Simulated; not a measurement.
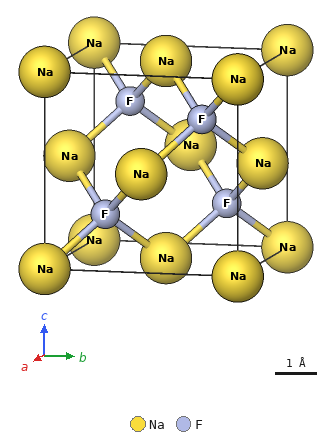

Phonons of solid NaF (a generated structure) at a fixed volume, space group F-43m (No. 216), at the zone centre. Style: ball-and-stick. Shown: the conventional cell (4 times the calculation's cell), slightly off an axis. Lengths and directions refer to the drawn axes.

All numbers below come from an electronic-structure code, DFT r2SCAN+D3(BJ), scalar-relativistic, plane waves, PAW. (plane-wave cutoff 500 eV; k-point mesh 8 × 8 × 8; occupations fixed; no spin polarisation)

Frequencies are those without the non-analytic (LO–TO) term.

**Which optical modes does it have, at what frequencies, and is it stable there?**

The calculation's cell holds 2 atoms, so there are 3 optical modes, in 1 level. The optical modes span T₂. No level is unstable.

| level | symmetry | frequency (cm⁻¹) | activity |
| --- | --- | --- | --- |
| 1 | T₂ | 331 | infrared- and Raman-active |

The modes drawn as arrows (one member of each degenerate set):

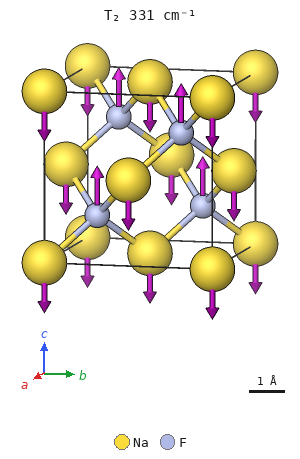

The r2SCAN+D3(BJ) phonon run behind this needed 6.7 min (wall time) on one thread of Intel Xeon at 2.5 GHz (Skylake/Cascade Lake), with a peak memory of 2.3 GiB. Command: `dft run input.yaml --threads 1 --pin off --max-ram 2560MiB --backend cpu --events-out ev --progress --plain --runs-dir out`. The host was shared, and the program was a development build.
